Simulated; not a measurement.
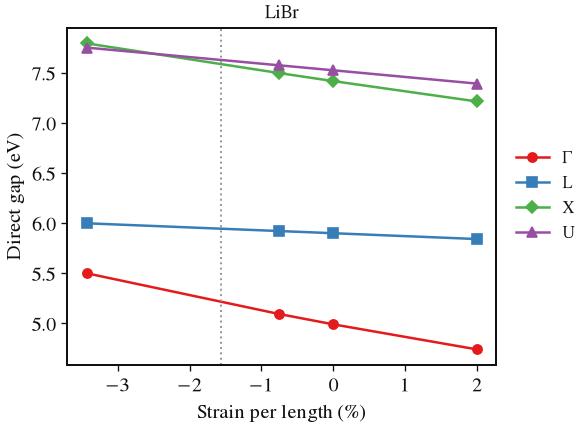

Direct gap at each named k point. The names follow the standardised cell of this lattice; in reduced coordinates of the cell that was run, L is (0.5, 0.5, 0.5), X is (0.5, 0, 0.5) and U is (0.625, 0.25, 0.625). One run is left out (dotted line).

System: rocksalt LiBr, space group Fm-3m (No. 225), 2 atoms in the primitive cell, relaxed with r2SCAN; unstrained, cubic a = 5.479 Å. All lengths are scaled by the strain listed; symmetry fixes the atoms. Points keep the names and reduced coordinates of the unstrained primitive cell. Level of theory: PBE, built-in PAW set, no spin polarisation, no spin-orbit coupling, 8×8×8 k mesh, 420 eV cutoff, Fermi-Dirac smearing of 0.02 eV.

| strain | Γ (eV) | L (eV) | X (eV) | U (eV) |
| --- | --- | --- | --- | --- |
| −3.43 % | 5.50 | 6.00 | 7.79 | 7.75 |
| −0.76 % | 5.09 | 5.92 | 7.50 | 7.58 |
| 0 % | 4.99 | 5.90 | 7.42 | 7.53 |
| +2 % | 4.74 | 5.84 | 7.21 | 7.39 |

What does the missing run, at −1.56 %, give?

Answer. Fits through the other points give 5.21 eV at Γ (a parabola), 5.95 eV at L (a straight line), 7.59 eV at X (a straight line) and 7.63 eV at U (a straight line). The run itself gives 5.21, 5.95, 7.58 and 7.63 eV, within 0.01 eV of the estimates.

How fast do these gaps move with strain?

Answer. Straight lines through the points have slopes of −140 at Γ, −29 at L, −107 at X and −66 at U (meV for each 1 % of strain).

Spin-orbit coupling is left out, which matters for Br. LDA, GGA and most meta-GGA functionals understate gaps.

Timing: 5 timed runs behind this (PBE single point; inputs of 2 atoms) took 0.36 to 4.2 s of wall time each (median 0.57 s), on 2 to 4 threads (processor not recorded). The program was a development build.
